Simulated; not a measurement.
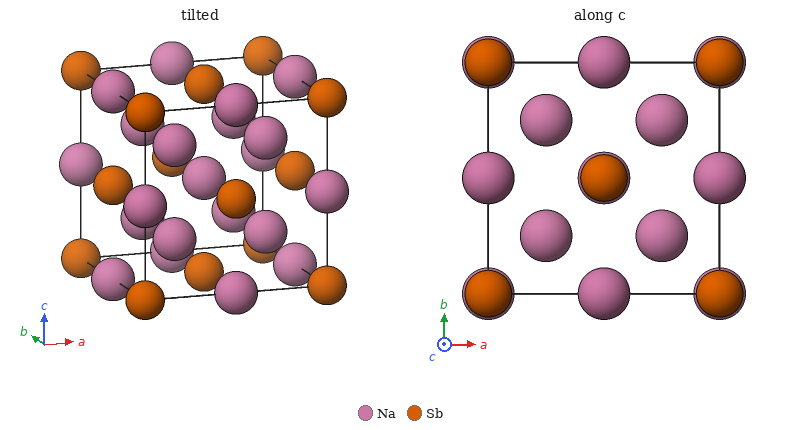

A spheres-only rendering, viewed slightly off an axis and along the c axis. One conventional unit cell is framed, with atoms on its boundary repeated.

Na3Sb, space group Fm-3m (No. 225), a = 7.46 Å, b = 7.46 Å, c = 7.46 Å, α = 90.00°, β = 90.00°, γ = 90.00°.

All computed values are from the program, DFT, PBE with spin-orbit coupling, plane waves, PAW. Settings: a basis cut at 420 eV, k-points about 0.24 Å⁻¹ apart, Fermi-Dirac smearing of 0.02 eV, no moments seeded, so the run stays non-magnetic, spinor wavefunctions.

### Does it come out as a metal, or with a gap?

A semiconductor at this level, with a gap of 0.32 eV, direct.

### State the hydrostatic pressure.

The computed pressure is 0.7 GPa (compressed: it would expand).

Starting structure: a structure type filled with these elements by a generator (whether the compound takes this form wasn't checked). Earlier steps of the study, as a rule a relaxation of our own, may have changed the cell and positions, so they can lie some per cent off the listed ones. It went into a calculation with the program.

The run behind this (4 atoms in its input) took 12 s of wall time on 2 threads of Arm Neoverse V1, with a peak memory of 0.57 GiB. Command: `dft run input.yaml --threads 2 --pin off --max-ram 2211MiB --backend cpu --events-out ev --progress --plain --runs-dir out`. The host was shared with other jobs. The program was a development build.
